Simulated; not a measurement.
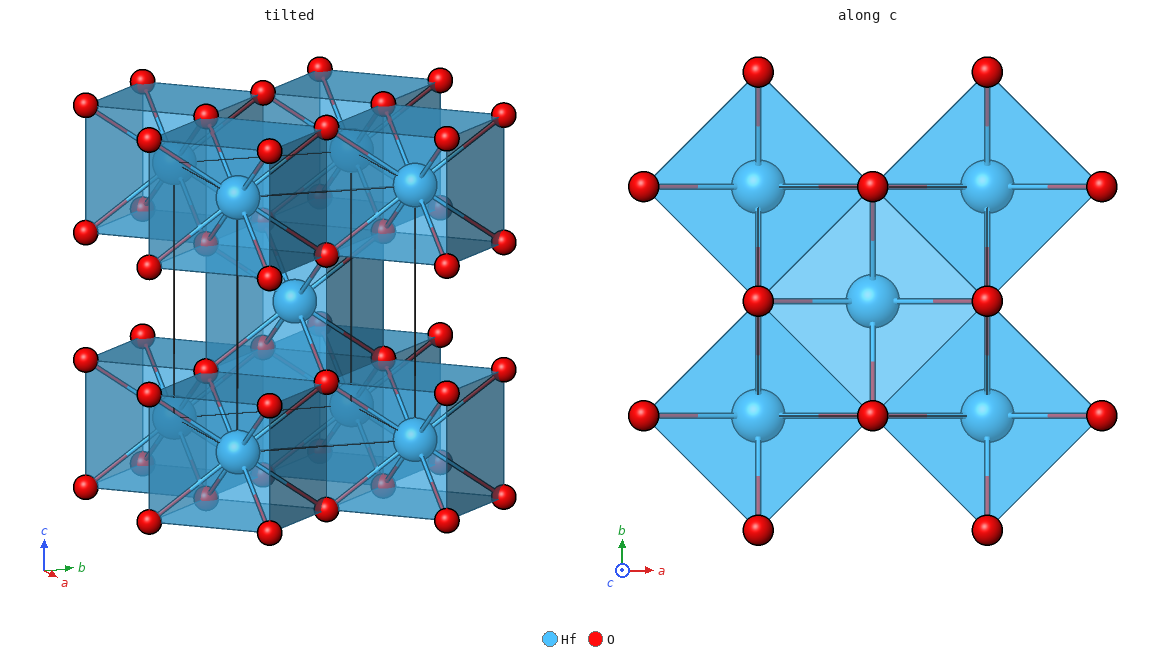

Drawn in the polyhedral manner and seen slightly off an axis and along the c axis. The parallelepiped is the conventional unit cell. Some atoms of the next cells are drawn as well.

HfO2, space group I4/mmm (No. 139), a = 3.668 Å, b = 3.668 Å, c = 5.058 Å, α = 90.00°, β = 90.00°, γ = 90.00°. Its origin is a structure type filled with these elements by a generator (whether the compound takes this form wasn't checked). The cell was then strained or its atoms displaced on purpose. The program was used for an electronic-structure calculation on it.

This one geometry was computed with an electronic-structure code (DFT, plane waves, PAW) at three levels of theory: r2SCAN, HSE06 and PBE. It was relaxed with r2SCAN and then strained.

Which level gives the highest pressure at this volume, and what does that say about its equilibrium volume?

Highest: PBE (-6.2 GPa), which points to the largest equilibrium volume. Lowest, with the smallest volume: r2SCAN (-12.2 GPa) and HSE06 (-12.5 GPa). Levels within 0.5 GPa of each other can't be told apart.

How does the band gap change with the level of theory?

PBE: a gap of 3.48 eV, indirect; r2SCAN: a gap of 3.96 eV, indirect, though the smallest direct gap is only 6 meV larger; HSE06: a gap of 5.07 eV, indirect, though the smallest direct gap is only 5 meV larger.

Collect the results in a table.

| level | cutoff (eV) | k-mesh of the run's cell | gap (eV) | pressure (GPa) |
| --- | --- | --- | --- | --- |
| r2SCAN | 500 | 8×8×8 | 3.96 | -12.2 |
| HSE06 | 420 | 6×6×6 | 5.07 | -12.5 |
| PBE | 420 | 8×8×8 | 3.48 | -6.2 |

Gaps are taken on the k-mesh, the band path or extra points of each run.

Wall time of the runs with 3 atoms in the input: PBE single point, 0.97 s; r2SCAN single point, 2.3 s; HSE06 single point, 31 s. They ran on 4 threads (processor not recorded). The times give a sense of scale, and aren't a controlled comparison. The program was a development build.
